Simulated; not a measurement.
Scan of the k-point mesh.
System: B (Pm-3m, 1 atom in the cell).
Method: DFT, PBE, PAW with the program's default frozen-core files, scalar-relativistic; cutoff 420 eV, Fermi–Dirac smearing of 0.05 eV.
ΔE is the free energy less its value at the densest setting, 25×25×25.
Dashed lines or grey bands mark the tolerance: 1 meV/atom and 0.1 GPa.
Values: 5×5×5, 9×9×9, 14×14×14 and 25×25×25.

Question: How do the results converge (to 1 meV/atom and 0.1 GPa)?

Answer: The free energy at the last setting but one, 14×14×14, is still more than 1 meV/atom from the densest setting's value, so the scan doesn't show it converged. It is off by 50 meV/atom at 5×5×5, 52 meV/atom at 9×9×9 and 8.1 meV/atom at 14×14×14 (always above it). The pressure at the last setting but one, 14×14×14, is still more than 0.1 GPa from the densest setting's value, so the scan doesn't show it converged. It is off by 3.8 GPa at 5×5×5, 1.7 GPa at 9×9×9 and 0.53 GPa at 14×14×14 (always above it).

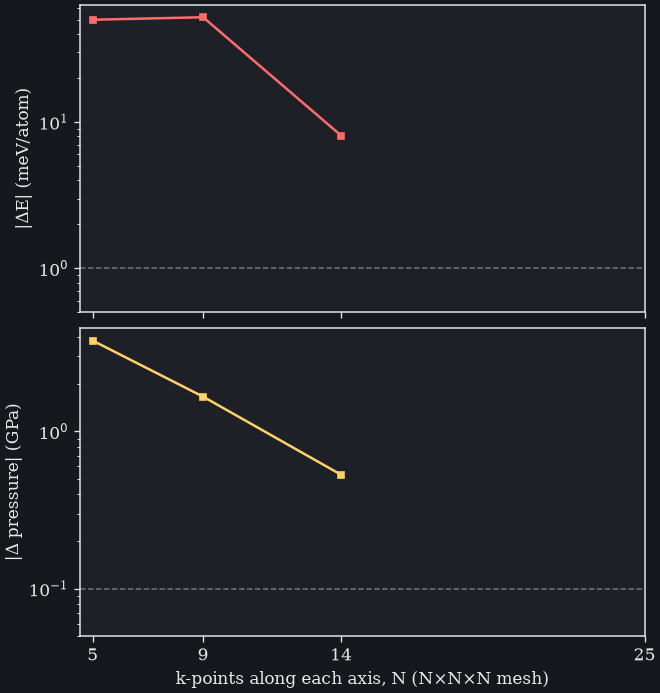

Time and hardware: 4 timed runs behind this took 0.57 to 2.2 s of wall time each, on one thread (processor not recorded). The program was a development build.
